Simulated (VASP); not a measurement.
# Energy of NaI along an even scaling of the cell

System: NaI (P6₃mc, 4 atoms in the cell).
Method: Kohn-Sham DFT of a periodic cell, PBE, VASP PAW PBE potentials, recommended, no spin polarisation (VASP 6.6.1).

The 7 runs differ only in the geometry, by an even scaling of the cell at fixed fractional positions. The structure was built on a prototype by a generator; it need not be a known phase.

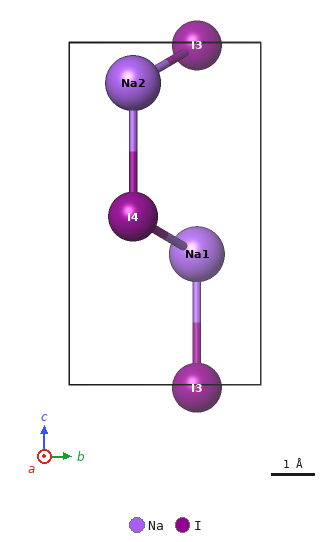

Figure 1. The structure of run 4 (ball-and-stick view of the cell of the calculation, along the a axis; atoms are numbered from 1 in the order of the input).

### INCAR of run 4
```
ALGO = Normal ; EDIFF = 1E-7
ENCUT = 520 ; GGA = PE
ISIF = 2 ; ISMEAR = -1
LASPH = True ; LCHARG = True
LELF = True ; LREAL = False
LVHAR = True ; LWAVE = False
NBANDS = 22 ; NELM = 60
PREC = Accurate ; SIGMA = 0.05
```

### KPOINTS of run 4
```
k-points
0
Gamma
  6 6 4
```

### POSCAR of run 4
```
NaI
1.0
    5.1507500000      0.0000000000      0.0000000000
   -2.5753800000      4.4606800000      0.0000000000
    0.0000000000      0.0000000000      7.9732300000
Na I
2 2
Direct
    0.3333300000      0.6666700000      0.3816100000
    0.6666700000      0.3333300000      0.8816100000
    0.3333300000      0.6666700000      0.9915300000
    0.6666700000      0.3333300000      0.4915300000
```

Command:
```bash
cat potpaw_PBE.64/Na_pv/POTCAR potpaw_PBE.64/I/POTCAR > POTCAR
mpirun -np 1 vasp_std > vasp.out
```

Run 5 has the same physical settings and fractional positions; its lattice vectors (Å) are:
```
   5.184862    0.000000    0.000000
  -2.592436    4.490222    0.000000
   0.000000    0.000000    8.026034
```

### Results, with one run withheld

```csv
run,volume per atom (Å³),"free energy per atom, from the lowest run given (meV)",pressure (GPa),gap on the mesh (eV)
1,43.050,6.44,0.77,3.80
2,43.966,2.81,0.49,3.76
3,44.882,0.72,0.24,3.73
4,45.798,0.00,0.01,3.70
5,46.714,?,?,?
6,47.630,2.11,−0.37,3.64
7,48.546,4.69,−0.54,3.61
```

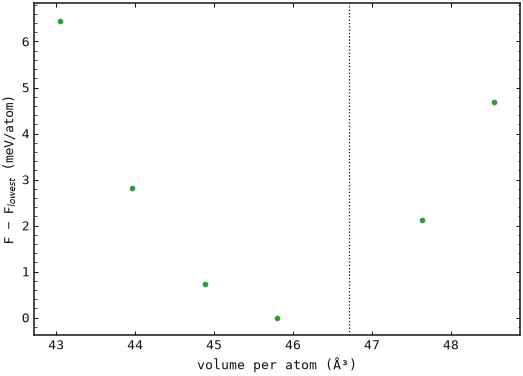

Figure 2. Free energy per atom of the runs given; the dotted line marks run 5.

Estimate the energy of run 5 from the others.

A cubic polynomial in V^(−2/3) (the Birch–Murnaghan form), fitted to the 6 runs given, misses them by under 0.01 meV per atom. With x = V^(−2/3) − 0.07837 Å⁻², it reads F = 0.055159 + 359.87 x + 5.6475e+05 x² + 2.3718e+06 x³ (meV per atom). At run 5 it gives 0.51 meV per atom, and the run itself gives 0.51. The slope of the fit gives a pressure −dF/dV of −0.19 GPa there, and the run prints −0.19 GPa. The fit has its minimum at 45.860 Å³ per atom, where V d²F/dV² gives 10.6 GPa. Cell shape and fractional positions are held, so this is the stiffness under even scaling; the relaxed bulk modulus wasn't computed. The gap on the mesh goes, without turning, from 3.80 eV in run 1 to 3.61 eV in run 7; run 5 has 3.67 eV. These are gaps of this functional on this mesh, which can miss the band edges; they aren't the measured gap.

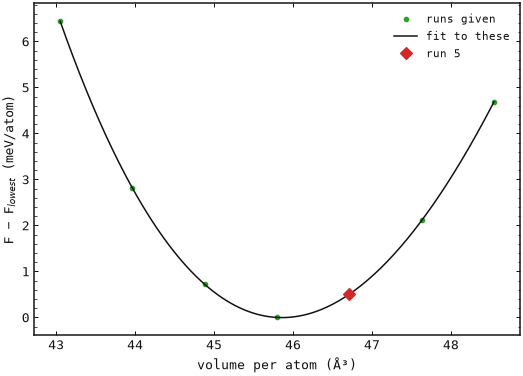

Figure 3. The fit and the withheld run.

### OSZICAR and lines of OUTCAR (run 5)
```
N       E                     dE             d eps       ncg     rms          rms(c)
DAV:   1     0.207245241426E+03    0.20725E+03   -0.12331E+04  1756   0.108E+03
DAV:   2     0.769542193720E+01   -0.19955E+03   -0.19135E+03  1962   0.263E+02
DAV:   3    -0.102634320074E+02   -0.17959E+02   -0.17886E+02  2166   0.873E+01
DAV:   4    -0.107976326006E+02   -0.53420E+00   -0.53396E+00  2160   0.159E+01
DAV:   5    -0.108117832966E+02   -0.14151E-01   -0.14150E-01  2394   0.245E+00    0.230E+00
DAV:   6    -0.106002710337E+02    0.21151E+00   -0.30495E-01  1974   0.224E+00    0.158E+00
DAV:   7    -0.105826441908E+02    0.17627E-01   -0.22685E-01  2046   0.179E+00    0.989E-01
DAV:   8    -0.106024285307E+02   -0.19784E-01   -0.23926E-02  1746   0.899E-01    0.366E-01
DAV:   9    -0.106018270728E+02    0.60146E-03   -0.83255E-04  1956   0.202E-01    0.701E-02
DAV:  10    -0.106026164725E+02   -0.78940E-03   -0.89076E-04  1794   0.163E-01    0.180E-02
DAV:  11    -0.106026487229E+02   -0.32250E-04   -0.44241E-05  2028   0.466E-02    0.784E-03
DAV:  12    -0.106026621339E+02   -0.13411E-04   -0.12101E-05  1812   0.223E-02    0.189E-03
DAV:  13    -0.106026639522E+02   -0.18183E-05   -0.17085E-06  1908   0.742E-03    0.122E-03
DAV:  14    -0.106026639337E+02    0.18443E-07   -0.19291E-07  1656   0.219E-03
   1 F= -.10602664E+02 E0= -.10602664E+02  d E =-.711484E-10
[... from OUTCAR:]
  free energy    TOTEN  =       -10.60266393 eV
  energy without entropy =      -10.60266393  energy(sigma->0) =      -10.60266393
 E-fermi :  -0.1765     XC(G=0):  -6.2890     alpha+bet : -5.6614
  free  energy   TOTEN  =       -10.6026639337 eV
  energy  without entropy=      -10.6026639336  energy(sigma->0) =      -10.60266393
```

Wall time of the runs with 4 atoms in the input: PBE single point, 2.2 min; PBE equation of state (6 runs), 2 to 3.5 min each. They ran on one MPI rank of AMD EPYC 7R13 (Zen 3). The times give a sense of scale, and aren't a controlled comparison. The hosts were shared with other jobs.
